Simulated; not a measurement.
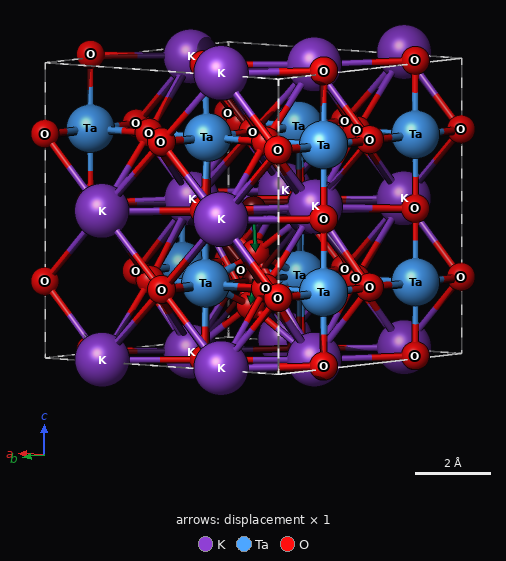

A relaxation of a defect cell of composition K8Ta8O25 (cell charge +1). The starting structure is drawn faded, the final one solid; green arrows show the displacements, at their true length.

Style: ball-and-stick. Shown: the cell of the calculation, reduced to other axes (origin shifted), from a free direction. Lengths and directions refer to the drawn axes.

Theory: DFT, PBEsol, PAW, plane waves.

Input
```yaml
crystal:
  lattice:
    - [7.970878, 0.000000, 0.000000]
    - [0.000000, 7.970878, 0.000000]
    - [0.000000, 0.000000, 7.970878]
  atoms:
    - { symbol: K, position: [0.998620, 0.997675, 0.002352] }
    - { symbol: K, position: [0.001406, 0.003474, 0.499159] }
    - { symbol: K, position: [0.003297, 0.504180, 0.995984] }
    - { symbol: K, position: [0.998451, 0.495801, 0.498289] }
    - { symbol: K, position: [0.499744, 0.996578, 0.997479] }
    - { symbol: K, position: [0.499198, 0.001377, 0.499541], spin: 0.143 }
    - { symbol: K, position: [0.502998, 0.499277, 0.998954] }
    - { symbol: K, position: [0.498069, 0.504921, 0.498128], spin: 0.143 }
    - { symbol: Ta, position: [0.250843, 0.254235, 0.249798] }
    - { symbol: Ta, position: [0.247940, 0.252735, 0.747485] }
    - { symbol: Ta, position: [0.244287, 0.750672, 0.247676] }
    - { symbol: Ta, position: [0.247695, 0.750031, 0.749674] }
    - { symbol: Ta, position: [0.749852, 0.249280, 0.249408] }
    - { symbol: Ta, position: [0.748675, 0.252985, 0.749304] }
    - { symbol: Ta, position: [0.750196, 0.748913, 0.247995] }
    - { symbol: Ta, position: [0.751652, 0.751455, 0.750973] }
    - { symbol: O, position: [0.246069, 0.250131, 0.998601] }
    - { symbol: O, position: [0.251842, 0.251290, 0.499568] }
    - { symbol: O, position: [0.251090, 0.751388, 0.998246] }
    - { symbol: O, position: [0.253986, 0.747849, 0.497348], spin: 0.143 }
    - { symbol: O, position: [0.752150, 0.255382, 0.998131] }
    - { symbol: O, position: [0.751600, 0.247400, 0.501504] }
    - { symbol: O, position: [0.750494, 0.748842, 0.003732] }
    - { symbol: O, position: [0.750933, 0.748649, 0.498315], spin: 0.143 }
    - { symbol: O, position: [0.000921, 0.250019, 0.247734] }
    - { symbol: O, position: [0.999142, 0.248691, 0.748213] }
    - { symbol: O, position: [0.002349, 0.745335, 0.248229] }
    - { symbol: O, position: [0.001326, 0.750456, 0.746398] }
    - { symbol: O, position: [0.502594, 0.249120, 0.251919] }
    - { symbol: O, position: [0.499563, 0.249099, 0.747858] }
    - { symbol: O, position: [0.502285, 0.745056, 0.253806], spin: 0.143 }
    - { symbol: O, position: [0.497007, 0.745517, 0.749134], spin: 0.143 }
    - { symbol: O, position: [0.250920, 0.998399, 0.253316] }
    - { symbol: O, position: [0.253141, 0.000508, 0.752721] }
    - { symbol: O, position: [0.248881, 0.501198, 0.249738] }
    - { symbol: O, position: [0.255109, 0.501297, 0.747398] }
    - { symbol: O, position: [0.750798, 0.998149, 0.248729] }
    - { symbol: O, position: [0.748723, 0.001056, 0.746087] }
    - { symbol: O, position: [0.753943, 0.495469, 0.254116] }
    - { symbol: O, position: [0.745592, 0.500243, 0.750241] }
    - { symbol: O, position: [0.500692, 0.747915, 0.495783], spin: 0.143 }
  symmetry: { detect: false }
kpoints:
  mp_grid: { grid: [1, 1, 1], shift: [0.25, 0.25, 0.25] }
hamiltonian:
  xc: pbesol
total_charge: 1
magnetization:
  spin_polarized: true
scf:
  occupations: { method: fermi_dirac, width: 0.01 }
relax:
  f_tol: 0.03
  max_steps: 80
  escape_saddle: false
  adjacent_minimum: "off"
output:
  forces: true
  eigenvalues: true
  populations: true
  charged_corrections: { epsilon: 200 }
```

Launched with:
```bash
dft run in.yaml --threads 7 --pin off --max-ram 13300MiB --runs-dir r --events-out ev --progress --plain
```

Q: Atoms of which element are displaced furthest, and by how much?

A: Oxygen: up to 1.21 Å, against 0.22 Å for potassium.

Q: Describe the change and its energy.

A: The energy falls by 4.274 eV per cell of the calculation in 25 geometry steps. Largest force component: 7.5 eV/Å at the start, 0.026 eV/Å at the end. The largest move is that of O41, 1.21 Å along −c. Largest moves by element: O 1.21 Å, K 0.22 Å, Ta 0.09 Å. The cell stays as it was. Some distances before and after: K7–O41 4.428 → 3.432 Å, K8–O31 2.731 → 3.541 Å, Ta11–O41 2.844 → 2.189 Å, Ta15–O41 2.803 → 2.150 Å. New near contacts form: Ta11–O41 (2.84 → 2.19 Å), Ta15–O41 (2.80 → 2.15 Å). Among the angles between lasting bonds that change: K6–O41–K8 178.3° → 114.4°, Ta11–O31–Ta15 176.6° → 141.7°, O20–Ta11–O31 86.4° → 112.8°. Cost: 3.4 min on 7 threads of Arm Neoverse-V2, peak memory 1.6 GiB.

Limits of the set-up: the periodic images lie only 8.0 Å apart, so the values are limited by the cell's size; the cell is charged, on a uniform background, and energies carry no finite-size correction.
